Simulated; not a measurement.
**Mending a single-point calculation on AsF3**

System: AsF3 (8 atoms in the cell).
Method of the first run: DFT, PBEsol, plane waves, PAW.

The structure is a generated one, with these elements put on the sites of a known structure type; it need not be a known phase. Text and figures count atoms from 1; the logs count them from 0 in places.

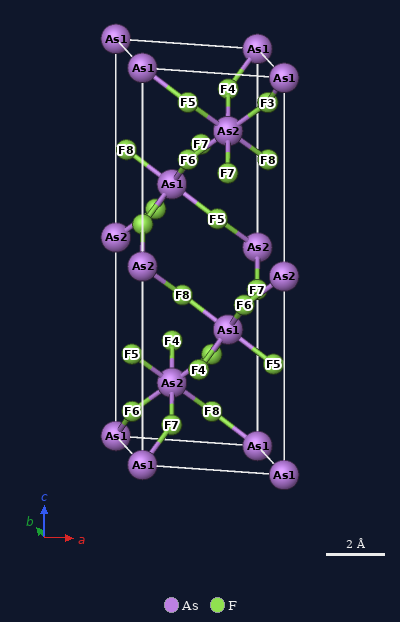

Figure 1. The structure as given in the input (ball-and-stick view of the cell 3 times as large as that of the calculation, set on its symmetry axes, seen slightly off an axis; atoms are numbered from 1 in the order of the input). Near neighbours in the crystal (not all of them lie inside the picture): As has 6 F at 1.98 Å; F has 2 As at 1.98 Å.

### The input, the first run
```yaml
crystal:
  lattice:
    - [5.220216, 0.0, 0.0]
    - [-2.610108, 4.520841, 0.0]
    - [-2.610108, 1.506947, 4.681346]
  atoms:
    - { symbol: ASx, position: [0.0, 0.0, 0.0] }
    - { symbol: As, position: [0.5, 0.5, 0.5] }
    - { symbol: F, position: [0.8523, 0.3523, 0.75] }
    - { symbol: F, position: [0.6477, 0.75, 0.75] }
    - { symbol: F, position: [0.25, 0.1477, 0.75] }
    - { symbol: F, position: [0.1477, 0.6477, 0.25] }
    - { symbol: F, position: [0.3523, 0.25, 0.25] }
    - { symbol: F, position: [0.75, 0.8523, 0.25] }
  symmetry: { tolerance: 0.0003 }
kpoints:
  mp_grid: { grid: [4, 4, 4], shift: [0, 0, 0] }
magnetization:
  spin_polarized: false
scf:
  occupations: { method: fermi_dirac }
  max_iter: 75
hamiltonian:
  pseudopotentials: { kind: paw }
  xc: pbesol
basis:
  ecutwfc: 420
output:
  forces: true
  stress: true
  eigenvalues: true
```

Launched with:
```bash
dft run input.yaml --threads 1 --pin off --max-ram 2560MiB --backend cpu --events-out ev --progress --plain --runs-dir out
```

Hardware: 1 thread of Intel Xeon (Granite Rapids), 120 GiB of memory available, shared host.

### Output (the first run)
```
Error: YAML parse error: error: line 7 column 17: `ASx` is not an element symbol (H … Og, case-exact)
 --> <input>:7:17
  |
5 |     - [-2.610108, 1.506947, 4.681346]
6 |   atoms:
7 |     - { symbol: ASx, position: [0.0, 0.0, 0.0] }
  |                 ^ `ASx` is not an element symbol (H … Og, case-exact)
8 |     - { symbol: As, position: [0.5, 0.5, 0.5] }
9 |     - { symbol: F, position: [0.8523, 0.3523, 0.75] }
  |
```

What went wrong, and how is the input to be mended?

This input holds a deliberate fault: an unknown element (`crystal.atoms[0].symbol`). The program refused the input: “YAML parse error: error: line 7 column 17: `ASx` is not an element symbol (H … Og, case-exact) --> <input>:7:17 | 5 | - [-2.610108, 1.506947, 4.681346] 6 | atoms: 7 | - { symbol: ASx, position: [0.0, 0.0, 0.0] } | ^ `ASx` is not an element symbol (H … Og, case-exact) 8 | - { symbol: As, position: [0.5, 0.5, 0.5] } 9 | …”

A run of the same system that converges differs from this input as follows (lines with − go, lines with + come):
```diff
-    - { symbol: ASx, position: [0.0, 0.0, 0.0] }
+    - { symbol: As, position: [0.0, 0.0, 0.0] }
-  max_iter: 75
```

### Output, shortened to warnings, some set-up lines, iterations and results (the second run)
```
Basis set: ecut = 420 eV, 2151 PW (Γ), exchange–correlation on 72×72×80 points (8 copies of the dense FFT grid, shifted against one another)
Symmetry: 12 space group operations
k-points: 13 of 64
Initial density: superposition of atomic densities (neutral atoms: chi_scale 0, normalization atom), corrected by the library's trained network
[...]
SCF iter   1: F=—  HF=-14427.099319 eV  |F-HF|=—  |Δ(HF+E_count)|=         —  Δρ=1.70e-2  dr2=2.24e-1  ethr=1.77e-3  ⟨swp⟩=5.6  Hψ=2240  notcnv=0  defer=2
SCF iter   2: F=—  HF=-14427.036795 eV  |F-HF|=—  |Δ(HF+E_count)|=   6.25e-2  Δρ=3.66e-3  dr2=5.63e-3  ethr=3.11e-4  ⟨swp⟩=2.0  Hψ=1032  notcnv=0  defer=18
SCF iter   3: F=—  HF=-14427.035765 eV  |F-HF|=—  |Δ(HF+E_count)|=   1.03e-3  Δρ=1.24e-3  dr2=1.49e-3  ethr=7.83e-6  ⟨swp⟩=2.0  Hψ=1022  notcnv=0  defer=5
SCF iter   4: F=—  HF=-14427.035901 eV  |F-HF|=—  |Δ(HF+E_count)|=   1.36e-4  Δρ=2.71e-4  dr2=9.03e-5  ethr=2.06e-6  ⟨swp⟩=2.0  Hψ=814  notcnv=0  defer=5
SCF iter   5: F=—  HF=-14427.035913 eV  |F-HF|=—  |Δ(HF+E_count)|=   1.19e-5  Δρ=8.64e-5  dr2=1.11e-5  ethr=1.25e-7  ⟨swp⟩=2.0  Hψ=1013  notcnv=0  defer=5
SCF iter   6: F=—  HF=-14427.035930 eV  |F-HF|=—  |Δ(HF+E_count)|=   1.68e-5  Δρ=1.79e-5  dr2=3.82e-7  ethr=1.55e-8  ⟨swp⟩=2.0  Hψ=817  notcnv=0  defer=5
SCF iter   7: F=-14427.035931 eV  HF=-14427.035931 eV  |F-HF|=8.18e-8  |Δ(HF+E_count)|=   1.22e-6  Δρ=4.95e-6  dr2=2.21e-8  ethr=1.39e-10  ⟨swp⟩=7.1  Hψ=2364  notcnv=0
SCF 1 converged in 7 iterations: F = -14427.035931 eV  dr2 = 2.21e-8
SCF converged after 7 iterations
Free energy (F): -14427.035931 eV
Harris-Foulkes:  -14427.035931 eV  (|F-HF|=8.18e-8)
Internal energy: -14427.035851 eV  (E = F + TS)
E sigma→0 (E₀):  -14427.035891 eV
Entropy (-TS):   -0.000080 eV (-0.010 meV/atom)
Fermi energy:    6.925446 eV
--- Per-component energies (eV) ---
  E_band       = -893.436372
  E_kinetic    = 1442.446430
  E_local      = -8117.138670  (includes V_loc(G=0)·N_el)
  E_nonlocal   = -892.970691
  E_hartree    = 3682.889917
  E_xc         = -629.171262
  E_vxc        = -766.388881  (∫ρ·V_xc dr)
  E_paw        = -4743.108201  (= ΣΔE_a)
  E_vpaw       = 74.832291  (= ΣTr[D̂ρ^β])
  E_aug_tail   = 0.012205  (compensation charges beyond the density's cutoff)
  E_ewald      = -5172.183092
  E_core_change = 2.187513  (= ΣΔE_core)
  E_smearing   = -0.000080  (= −TS)
  E_closure    = -0.000000  (closes the sum)
  Σ components = -14427.035931   (vs F -14427.035931, Δ=0.00e0)
--- Forces (eV/Å), atoms counted from 1 ---
  atom   1  As     0.00000000     0.00000000     0.00000000
  atom   2  As     0.00000000     0.00000000    -0.00000000
  atom   3  F      0.24665008     0.42721048    -0.00000000
  atom   4  F     -0.49330017    -0.00000000     0.00000000
  atom   5  F      0.24665008    -0.42721048     0.00000000
  atom   6  F     -0.24665008    -0.42721048     0.00000000
  atom   7  F      0.49330017     0.00000000    -0.00000000
  atom   8  F     -0.24665008     0.42721048    -0.00000000
  max |Σ_I F_I| component: 1.11e-16 eV/Å
--- Stress (GPa, compression-positive) ---
       12.404671      -0.000000      -0.000000
       -0.000000      12.404671       0.000000
       -0.000000       0.000000      12.630944
  P = ⅓ Tr σ = 12.4801 GPa (124.801 kbar)
```

### The two runs side by side

| quantity | the first run | the second run |
| --- | --- | --- |
| outcome | refused | converged |
| free energy per atom (eV) | – | −1803.3795 |
| pressure (GPa) | – | 12.48 |
| volume per atom (Å³) | – | 13.81 |
| largest force (eV/Å) | – | 0.493 |
| SCF iterations | – | 7 |
| irreducible k-points | – | 13 |
| plane waves at Γ | – | 2151 |

Notes on the second run: The cell is under a pressure of 12.5 GPa at this level, so it is not at its equilibrium volume.
